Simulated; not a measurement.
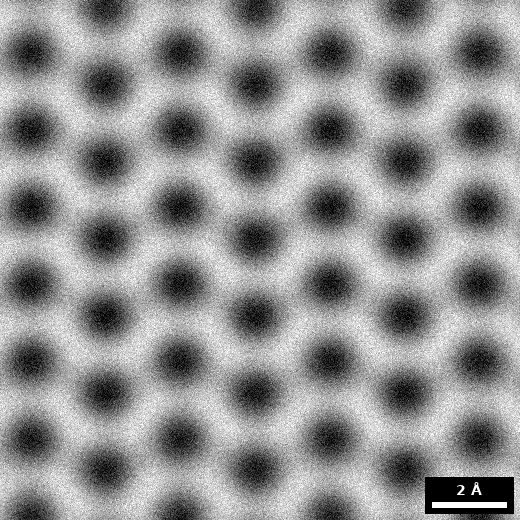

Phase-contrast TEM-like image of Ni (P6_3/mmc, No. 194) along [100]. Simulated in the weak-phase-object approximation with neutral-atom potentials: 300 kV, Cs = 0.60 mm, defocus −412 Å (negative is underfocus), defocus spread 20 Å, aperture 0.58 1/Å. Shot noise was added. Structure: the geometry relaxed at fixed volume with DFT r2SCAN, scalar-relativistic, plane waves, PAW; the starting structure was generated, so it need not be a known form of this composition.

Q: Do the atom columns appear dark or bright, and why?

A: Dark. With positive Cs and underfocus sin χ is negative over the pass band, so the strongest columns (Ni) come out darker than the background.

Q: What point resolution do these settings give, and which lattice spacings pass?

A: About 1.7 Å (0.66 |Cs|^(1/4) λ^(3/4) with λ = 0.0197 Å). The spacings that carry visible contrast are {100} at 2.11 Å, {002} at 2.03 Å, {101} at 1.87 Å.

Cost: the r2SCAN fixed-volume relaxation behind this (2 atoms in its input) needed 86 s (wall time) on 2 threads (processor not recorded). The program was a development build.
